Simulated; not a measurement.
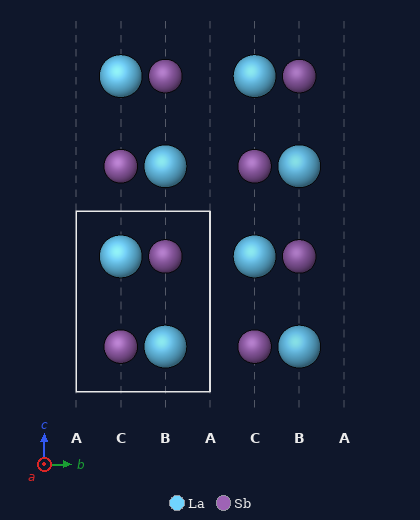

Projection along an edge of the hexagonal mesh, stacking direction c upwards. The dashed lines mark the three columns A (0, 0), B (1/3, 2/3) and C (2/3, 1/3). The sequence starts with the first layer at or above the cell's origin.

LaSb (space group P6_3/mmc, No. 194): coordinates from a relaxation with the program, DFT, PBEsol, plane waves, PAW; the starting structure was generated, so it need not be a known form of this composition.

> Read off the stacking sequence over one period.

La(B)+Sb(C) – Sb(B)+La(C) (two layers in 6.40 Å).

Heights of the layers:

| layer | atoms (column) | height (Å) | to next (Å) |
| --- | --- | --- | --- |
| 1 | La(B)+Sb(C) | 1.60 | 3.20 |
| 2 | Sb(B)+La(C) | 4.80 | 3.20 |

Time and hardware: the PBEsol relaxation behind this (4 atoms in its input) needed 35 s of wall time on 2 threads (processor not recorded). The program was a development build.
